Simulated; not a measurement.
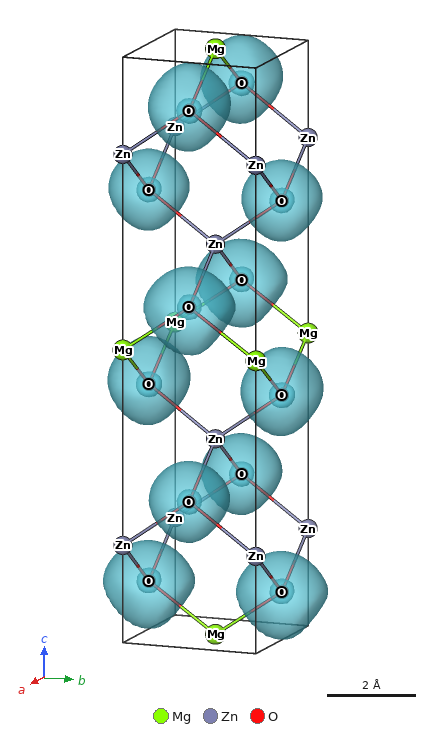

*MgZn₂O₃. Isosurface of the electron localisation function at 0.6 (cyan), seen slightly off an axis. Core shells and regions of very low density are left out. Sticks mark near contacts.*

Space group I-4m2; a structure generated by program, which may or may not match a known phase.

Theory: DFT PBE, scalar-relativistic, plane waves, PAW.

Where are the electrons localised?

Answer. At this value the surface marks out six regions wrapped around O (the valence shell of each), counted in one cell of 12 atoms. Regions shared between cells count once. Along the contacts the grid gives the following. Mg–O (1.99 Å): the ELF peaks at about 0.85 in the valence shell of O, 0.6 Å from its nucleus, and is about 0.35 at the midpoint (a closed-shell, largely ionic contact). Zn–O (2.00 Å): the ELF peaks at about 0.85 in the valence shell of O, 0.6 Å from its nucleus, and is about 0.25 at the midpoint; no localised pair shows between them.

Does the calculation give a band gap?

Answer. It is gapped, with a Kohn–Sham gap of 1.4 eV at the computed k-points (the band edges may lie off the mesh, which would make the gap smaller).

What Bader charges does the calculation give?

Answer. Electrons move from Mg and Zn towards O. Bader charges: Mg +1.71, Zn +1.19 and O −1.44 to −1.21 e.

Run time: the PBE single point behind this (6 atoms in its input) took 7.2 min on one thread of Intel Xeon at 2.5 GHz (Skylake/Cascade Lake), with a peak memory of 1 GiB. Command: `dft run input.yaml --threads 1 --pin off --max-ram 2560MiB --backend cpu --events-out ev --progress --plain --runs-dir out`. The host was shared, so the time is rough. The program was a development build.
